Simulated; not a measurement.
# FeN: LDA, GGA and meta-GGA on one cell, part 2 of 2

How much do pressure and electronic structure of FeN hang on the functional? The cell is held and solved under LDA, PBEsol, r²SCAN. Some runs scale the volume too.

Several functionals; a cell built from a prototype (zincblende type), not taken from measurement.

### 6 PBEsol, LAPW, volume × 0.96

input.yaml

```yaml
crystal:
  lattice:
    - [0.0, 2.0831485083, 2.0831485083]
    - [2.0831485083, 0.0, 2.0831485083]
    - [2.0831485083, 2.0831485083, 0.0]
  atoms:
    - { symbol: Fe, position: [0.0, 0.0, 0.0], spin: 3.0 }
    - { symbol: "N", position: [0.25, 0.25, 0.25] }
magnetization:
  spin_polarized: true
kpoints:
  mp_grid: { grid: [13, 13, 13] }
scf:
  occupations: { method: fermi_dirac, width: 0.05 }
hamiltonian:
  xc: pbesol
  pseudopotentials: { kind: all_electron, lapw: { basis_error: 0.0005 } }
output:
  forces: true
  stress: true
  eigenvalues: true
```

Log, shortened:

```text
LAPW: plane waves up to 11.751 Å⁻¹, error target 5.0e-4 eV per atom; small_component_spin mean_spin; N in spheres of 0.795 Å, 7 of its electrons in bands, Dirac shells []; Fe in spheres of 1.009 Å, 22 of its electrons in bands, Dirac shells []
[...]
Pseudopotentials: kind: all_electron
Pseudopotential: Fe, LAPW, valence charge 22, Koelling and Harmon's equation, gaussian nucleus
Pseudopotential: N, LAPW, valence charge 7, Koelling and Harmon's equation, gaussian nucleus
Functional definition: PBEsol
[...]
Crystal: 2 atoms, lattice volume = 18.080 Å³
Basis set: ecut = 526.0634631437094 eV, 531 PW (Γ), exchange–correlation at level 2
Bands: 20, of which v1, the nominal top of the filled ones, is band 15 counted from 1 (14 counted from 0)
Symmetry: 24 space group operations
Space group: F-43m (ITA 216), of the structure as read, at distance tolerance 2.6e-5 Å
Magnetic group: BNS 216.74 (UNI 1576), of the structure as read, at distance tolerance 2.6e-5 Å
k-points: 84 of 2197 (time reversal used)
[...]
WARN: the starting moments were not kept: the SCF closed with an absolute magnetisation of 1.8e-6 μB, where they sum to 3 μB in size (1 site). That is at most 0.1 of that sum. Measured as dr2_m measures the in/out step, that magnetisation stands 2.5e-13 eV from none, at or under the [...]
SCF converged after 11 iterations
Magnetization: 0.0000 μB (14.5000 up, 14.5000 down)
Absolute magnetization: 0.0000 μB (∫|ρ↑−ρ↓|)
Spin contamination: 0.0000 ħ² per cell (⟨S²⟩ above its minimum at these occupations)
Per-site moments (μB) at R_I (Å): [(3.501618941470497e-7, 1.0093309652005218), (-3.4333037035594316e-7, 0.794728535960355)]
Free energy (F): -36087.687505 eV
[...]
E sigma→0 (E₀):  -36087.682041 eV
Entropy (-TS):   -0.010929 eV (-5.464 meV/atom)
Fermi energy:    15.770589 eV
[...]
--- Forces (eV/Å), atoms counted from 1 ---
  atom   1  Fe     0.00000000    -0.00000000    -0.00000000
  atom   2  N     -0.00000000     0.00000000    -0.00000000
[...]
--- Stress (GPa, compression-positive) ---
        1.760141       0.000000       0.000000
        0.000000       1.760141      -0.000000
        0.000000      -0.000000       1.760141
  P = ⅓ Tr σ = 1.7601 GPa (17.601 kbar)
--- Band table (eV; the first three rows and the last of 168) ---
[... band rows left out ...]
[...]
```

It took 43 s on 1 thread, shared host.

Result: pressure 1.76 GPa; no gap; the start moments died away.

### 7 PBEsol, PAW, volume × 0.96

Edit input.yaml of step 6 so:

```diff
@@ -16,3 +16,3 @@
   xc: pbesol
-  pseudopotentials: { kind: all_electron, lapw: { basis_error: 0.0005 } }
+  pseudopotentials: { kind: paw }
 output:
@@ -21 +21,2 @@
   eigenvalues: true
+  efg: { contact_densities: true }
```

Log, shortened:

```text
[...]
[... 4 set-up lines as earlier in the session ...]
[...]
Crystal: 2 atoms, lattice volume = 18.080 Å³
Basis set: ecut = 420 eV, 339 PW (Γ), exchange–correlation on 40×40×40 points (8 copies of the dense FFT grid, shifted against one another)
Bands: 16, of which v1, the nominal top of the filled ones, is band 11 counted from 1 (10 counted from 0)
[... 2 set-up lines as earlier in the session ...]
Magnetic group: BNS 216.74 (UNI 1576), of the structure as read, at distance tolerance 2.6e-5 Å
k-points: 84 of 2197 (time reversal used)
[...]
Starting moments: Σ|m| = 3 μB on 1 of 2 sites
[...]
WARN: the starting moments were not kept: the SCF closed with an absolute magnetisation of 1.6e-6 μB, where they sum to 3 μB in size (1 site). That is at most 0.1 of that sum. Measured as dr2_m measures the in/out step, that magnetisation stands 2.0e-12 eV from none, at or under the [...]
--- Forces (eV/Å), atoms counted from 1 ---
  atom   1  Fe    -0.00000000     0.00000000     0.00000000
  atom   2  N      0.00000000     0.00000000     0.00000000
[...]
--- Stress (GPa, compression-positive) ---
        1.946181      -0.000000       0.000000
       -0.000000       1.946181      -0.000000
        0.000000      -0.000000       1.946181
  P = ⅓ Tr σ = 1.9462 GPa (19.462 kbar)
--- PAW observables at the nuclei: V_zz in 10²¹ V/m², potentials from the cell's mean, atoms counted from 1 ---
  atom   1  Fe V_zz =    -0.000000   η = 0.0000   by run symmetry: forbidden
            electrostatic potential = -3209.320441 V   contact ρ = 100353.568464 e/Å³   contact ρ_s (e/Å³): all electrons +0.000003, valence +0.000005
  atom   2  N  V_zz =    +0.000000   η = 0.0000   by run symmetry: forbidden
            electrostatic potential = -519.604503 V   contact ρ = 1405.923752 e/Å³   contact ρ_s (e/Å³): all electrons -0.000003, valence -0.000003
--- Band table (eV; the first three rows and the last of 168) ---
  k-point 0 ↑: bands = ["-71.5099", "-37.6997", "-37.6997", "-37.6997", "-1.8963", "9.5107", "9.5107", "9.5107", "14.3919", "14.3919", "19.5693", "19.8402", "19.8402", "19.8402", "32.0318", "32.0318"]
[...]
```

It took 5.7 s on 1 thread, shared host.

In short: pressure 1.95 GPa; no gap; the start moments died away.

### 8 r²SCAN, LAPW

input.yaml

```yaml
crystal:
  lattice:
    - [0.0, 2.1116883357, 2.1116883357]
    - [2.1116883357, 0.0, 2.1116883357]
    - [2.1116883357, 2.1116883357, 0.0]
  atoms:
    - { symbol: Fe, position: [0.0, 0.0, 0.0], spin: 3.0 }
    - { symbol: "N", position: [0.25, 0.25, 0.25] }
magnetization:
  spin_polarized: true
kpoints:
  mp_grid: { grid: [13, 13, 13] }
  band_path:
    path:
      - [0.0, 0.0, 0.0]
      - [-0.5, -0.5, 0.0]
      - [-0.375, -0.375, 0.25]
      - [-0.375, 0.0, 0.375]
      - [0.0, 0.0, 0.0]
      - [0.0, 0.0, 0.5]
      - [-0.5, -0.25, 0.25]
      - [-0.5, -0.5, 0.0]
    npoints: 5
scf:
  occupations: { method: fermi_dirac, width: 0.05 }
hamiltonian:
  xc: r2scan
  pseudopotentials: { kind: all_electron, lapw: { basis_error: 0.0005 } }
output:
  forces: true
  stress: true
  eigenvalues: true
```

Log, shortened:

```text
LAPW: plane waves up to 11.591 Å⁻¹, error target 5.0e-4 eV per atom; small_component_spin mean_spin; N in spheres of 0.807 Å, 7 of its electrons in bands, Dirac shells []; Fe in spheres of 1.022 Å, 22 of its electrons in bands, Dirac shells []
[...]
[... 3 set-up lines as earlier in the session ...]
Functional definition: r2SCAN
[...]
Crystal: 2 atoms, lattice volume = 18.833 Å³
Basis set: ecut = 511.8483825207308 eV, 531 PW (Γ), exchange–correlation at level 3
Bands: 20, of which v1, the nominal top of the filled ones, is band 15 counted from 1 (14 counted from 0)
[... 2 set-up lines as earlier in the session ...]
Magnetic group: BNS 216.74 (UNI 1576), of the structure as read, at distance tolerance 2.7e-5 Å
k-points: 84 of 2197 (time reversal used)
[...]
WARN: the starting moments were not kept: the SCF closed with an absolute magnetisation of 5.1e-6 μB, where they sum to 3 μB in size (1 site). That is at most 0.1 of that sum. Measured as dr2_m measures the in/out step, that magnetisation stands 3.3e-12 eV from none, at or under the [...]
NSCF: frozen V_eff on 36 k-points
this state was not tested for a lower state beside it, because the mixer in use, unlike msr1, does not test its closes by its own steps (another_mixer; see scf.mixing.algorithm and scf.lower_state_search)
SCF converged after 20 iterations
Magnetization: 0.0000 μB (14.5000 up, 14.5000 down)
Absolute magnetization: 0.0000 μB (∫|ρ↑−ρ↓|)
Spin contamination: 0.0000 ħ² per cell (⟨S²⟩ above its minimum at these occupations)
Per-site moments (μB) at R_I (Å): [(1.948449236621741e-6, 1.0220257447780685), (-1.0823151459504743e-6, 0.8067499715625307)]
Free energy (F): -36131.511115 eV
[...]
E sigma→0 (E₀):  -36131.506854 eV
Entropy (-TS):   -0.008521 eV (-4.261 meV/atom)
Fermi energy:    14.979067 eV
[...]
--- Forces (eV/Å), atoms counted from 1 ---
  atom   1  Fe     0.00000000    -0.00000000    -0.00000000
  atom   2  N     -0.00000000     0.00000000     0.00000000
[...]
--- Stress (GPa, compression-positive) ---
       -5.747827       0.000000       0.000000
        0.000000      -5.747827      -0.000000
        0.000000      -0.000000      -5.747827
  P = ⅓ Tr σ = -5.7478 GPa (-57.478 kbar)
--- Band table (eV; the first three rows and the last of 168) ---
[... band rows left out ...]
[...]
```

Wall time 97 s (1 thread, shared host).

Read from it: pressure -5.75 GPa; no gap; the start moments died away.

### 9 r²SCAN, PAW

Edit input.yaml of step 8 so:

```diff
@@ -27,3 +27,3 @@
   xc: r2scan
-  pseudopotentials: { kind: all_electron, lapw: { basis_error: 0.0005 } }
+  pseudopotentials: { kind: paw }
 output:
@@ -32 +32,2 @@
   eigenvalues: true
+  efg: { contact_densities: true }
```

Log, shortened:

```text
[...]
[... 1 set-up line as earlier in the session ...]
Pseudopotential: Fe, paw, valence charge 16, recommended cutoff 500 eV (meta_gga)
Pseudopotential: N, paw, valence charge 5, recommended cutoff 500 eV (meta_gga)
[... 1 set-up line as earlier in the session ...]
[...]
Crystal: 2 atoms, lattice volume = 18.833 Å³
Basis set: ecut = 500 eV, 531 PW (Γ), exchange–correlation on 96×96×96 points (64 copies of the dense FFT grid, shifted against one another)
Bands: 16, of which v1, the nominal top of the filled ones, is band 11 counted from 1 (10 counted from 0)
[... 2 set-up lines as earlier in the session ...]
Magnetic group: BNS 216.74 (UNI 1576), of the structure as read, at distance tolerance 2.7e-5 Å
k-points: 84 of 2197 (time reversal used)
[...]
Starting moments: Σ|m| = 3 μB on 1 of 2 sites
[...]
WARN: the starting moments were not kept: the SCF closed with an absolute magnetisation of 1.4e-5 μB, where they sum to 3 μB in size (1 site). That is at most 0.1 of that sum. Measured as dr2_m measures the in/out step, that magnetisation stands 1.7e-10 eV from none, at or under the [...]
--- Forces (eV/Å), atoms counted from 1 ---
  atom   1  Fe    -0.00000000     0.00000000     0.00000000
  atom   2  N      0.00000000     0.00000000     0.00000000
[...]
--- Stress (GPa, compression-positive) ---
       -5.776870       0.000000       0.000000
       -0.000000      -5.776870      -0.000000
        0.000000      -0.000000      -5.776870
  P = ⅓ Tr σ = -5.7769 GPa (-57.769 kbar)
--- PAW observables at the nuclei: V_zz in 10²¹ V/m², potentials from the cell's mean, atoms counted from 1 ---
  atom   1  Fe V_zz =    +0.000000   η = 0.0000   by run symmetry: forbidden
            electrostatic potential = -3208.672247 V   contact ρ = 100478.738715 e/Å³   contact ρ_s (e/Å³): all electrons -0.000006, valence +0.000018
  atom   2  N  V_zz =    +0.000000   η = 0.0000   by run symmetry: forbidden
            electrostatic potential = -519.086619 V   contact ρ = 1412.540675 e/Å³   contact ρ_s (e/Å³): all electrons +0.000023, valence +0.000016
--- Band table (eV; the first three rows and the last of 168) ---
  k-point 0 ↑: bands = ["-75.8115", "-40.5158", "-40.5158", "-40.5158", "-3.3886", "8.7999", "8.7999", "8.7999", "13.3762", "13.3762", "19.0007", "19.1179", "19.1179", "19.1179", "31.7378", "31.7378"]
[...]
```

It took 18 s on 1 thread, shared host.

In short: pressure -5.78 GPa; no gap; the start moments died away.

### 10 Comparison

```
                        run  pressure (GPa)  SCF cycles, all passes
                  LDA, LAPW          -16.65                      12
                   LDA, PAW          -16.70                      12
               PBEsol, LAPW           -9.71                      12
                PBEsol, PAW           -9.54                      12
PBEsol, LAPW, volume × 0.96            1.76                      11
 PBEsol, PAW, volume × 0.96            1.95                      12
               r²SCAN, LAPW           -5.75                      20
                r²SCAN, PAW           -5.78                      21
```

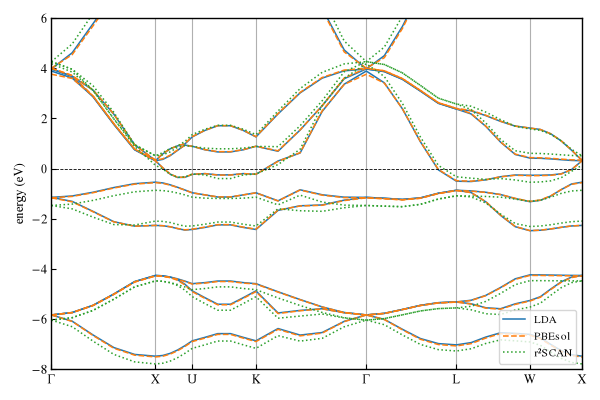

The leg U–K joins two equivalent points. Bands of 3 runs (LDA; PBEsol; r²SCAN) drawn together, counted from each run's Fermi level.

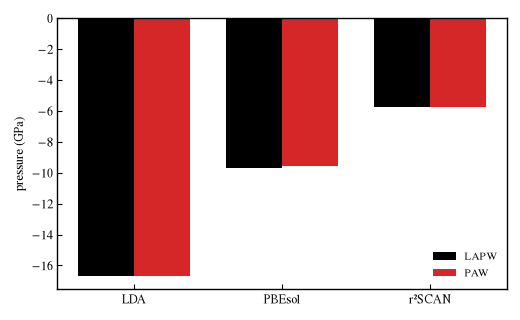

Pressure at the given cell by functional.

### 11 Summary of results

What follows sums up all 2 parts.

| quantity | value |
| --- | --- |
| pressure, LDA (LAPW) | -16.65 GPa |
| pressure, PBEsol (LAPW) | -9.71 GPa |
| pressure, r²SCAN (LAPW) | -5.75 GPa |
| pressure, PBEsol, LAPW, volume × 0.96 | 1.76 GPa |

LAPW pressures run LDA (-16.7 GPa) < PBEsol (-9.7 GPa) < r²SCAN (-5.7 GPa); a lower pressure means a smaller equilibrium volume. A straight line through the two PBEsol volumes puts zero pressure near 9.10 Å³/atom. Over the pairs set side by side here (LDA, PBEsol, PBEsol, r²SCAN), PAW stays within 0.19 GPa of LAPW.
